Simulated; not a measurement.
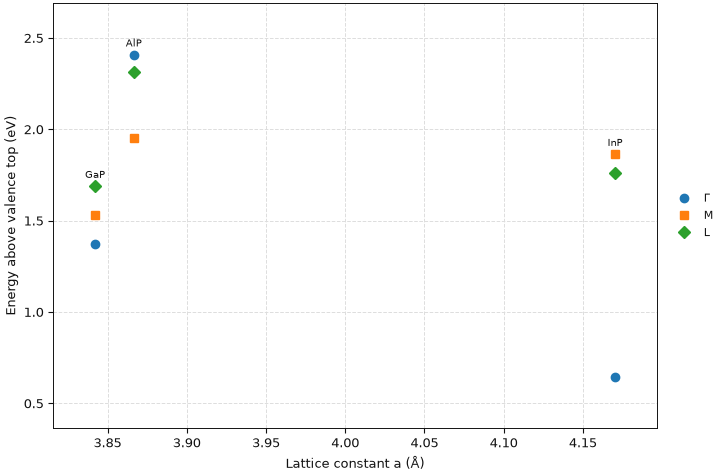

Lowest conduction level at each named k point, counted from the valence-band top at Γ, for three wurtzite crystals against the lattice constant, each in a cell relaxed with r2SCAN. All by the program with PBE, without spin-orbit coupling, no moments; potentials: built-in PAW set.

Question: How does the value at Γ change from Al to In?

Answer: AlP 2.41, GaP 1.37 and InP 0.65 eV: it falls at each step to the heavier element.

Question: With the valence top at Γ, which of these have their lowest conduction level there too?

Answer: GaP and InP (direct among these points); AlP has it at M.

| compound | a (Å) | k mesh | Γ (eV) | M (eV) | L (eV) |
| --- | --- | --- | --- | --- | --- |
| GaP | 3.842 | 12×12×4 | 1.37 | 1.53 | 1.69 |
| AlP | 3.867 | 12×12×4 | 2.41 | 1.95 | 2.31 |
| InP | 4.170 | 12×12×4 | 0.65 | 1.86 | 1.76 |

LDA, GGA and most meta-GGA functionals understate gaps. The usual form of GaP is zincblende. The usual form of AlP is zincblende. InP: spin-orbit coupling is left out, which matters for In. The usual form of InP is zincblende.

Timing: 3 timed runs behind this (PBE single point; inputs of 4 atoms) needed 3.5 to 5 s of wall time each, on 4 threads of Arm Neoverse V2 or Intel Xeon at 2.7 GHz. Launch command: `dft run input.yaml --threads 4 --pin off --max-ram 4608MiB --backend cpu --events-out ev --progress --plain --runs-dir out`. The hosts were shared, and the program was a development build.
